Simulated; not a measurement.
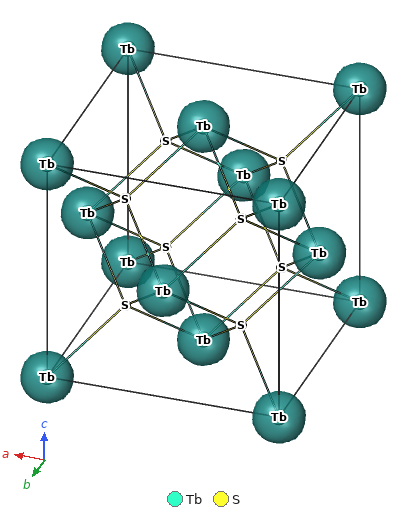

Figure 1: TbS₂. Isosurface of the spin density at +0.8 e/Å³ (teal), seen at an oblique angle. Sticks mark near contacts.

Space group Fm-3m; started from the fluorite prototype, which need not be the ambient phase; the SCF solution may not be the lowest one; no Hubbard U on the f states and no spin–orbit coupling; spin-polarised.

All numbers below come from DFT PBE, scalar-relativistic, plane waves, PAW.

The density is the valence pseudo-density of a PAW calculation; it isn't the true density close to the nuclei.

```cif
data_structure
_symmetry_space_group_name_H-M 'P 1'
_symmetry_Int_Tables_number 1
_cell_length_a 6.4919
_cell_length_b 6.4919
_cell_length_c 6.4919
_cell_angle_alpha 90.000
_cell_angle_beta 90.000
_cell_angle_gamma 90.000
_cell_volume 273.60
loop_
_atom_site_label
_atom_site_type_symbol
_atom_site_fract_x
_atom_site_fract_y
_atom_site_fract_z
_atom_site_occupancy
Tb1 Tb 0.00000 0.00000 0.00000 1
Tb2 Tb 0.50000 0.50000 0.00000 1
Tb3 Tb 0.50000 0.00000 0.50000 1
Tb4 Tb 0.00000 0.50000 0.50000 1
S1 S 0.25000 0.25000 0.25000 1
S2 S 0.75000 0.75000 0.25000 1
S3 S 0.75000 0.25000 0.75000 1
S4 S 0.25000 0.75000 0.75000 1
S5 S 0.75000 0.25000 0.25000 1
S6 S 0.25000 0.75000 0.25000 1
S7 S 0.25000 0.25000 0.75000 1
S8 S 0.75000 0.75000 0.75000 1
```

Q: Describe the spin distribution.

A: The spin density sits on Tb: +6.0 μB (×4) in one cell of 12 atoms, with smaller moments on other sites: S (up to +0.09 μB): parallel moments, as they must be, since the calculation's own cell holds one magnetic site. The cell of the calculation (3 atoms) carries 6.3 μB of net spin moment.

Run time: the run behind this (3 atoms in its input, 3 SCF iterations) took 54 s on 2 threads of Arm Neoverse V2, with a peak memory of 0.99 GiB. The command was `dft run input.yaml --threads 2 --pin off --max-ram 2662MiB --backend cpu --events-out ev --progress --plain --runs-dir out`. The host was shared, and the program was a development build.
